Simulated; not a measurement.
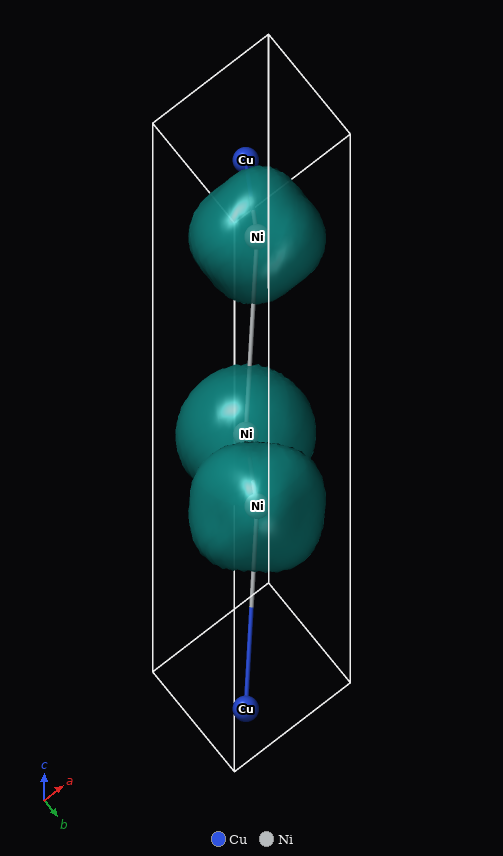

CuNi$_{3}$. Isosurface of the spin density at +0.02 e/Å³ (teal), seen at an oblique angle. Sticks mark near contacts.

Space group P-6m2; a structure generated by program, which may or may not match a known phase; spin-polarised.

The calculation used an electronic-structure code, DFT PBE, scalar-relativistic, plane waves, PAW.

The density is the valence pseudo-density of a PAW calculation; it isn't the true density close to the nuclei.

**Where is the spin, and how is it ordered?**

The largest spin moments sit on Ni: +0.7 μB and +0.5 μB (×2) in one cell of 4 atoms: parallel moments (a ferromagnetic arrangement) in this solution. The cell of the calculation (4 atoms) carries 1.6 μB of net spin moment.

A run of the PBE cell relaxation behind this (4 atoms in its input) took 12 min of wall time on one thread of Arm Neoverse V2, with a peak memory of 0.94 GiB. The host was shared, and the program was a development build.
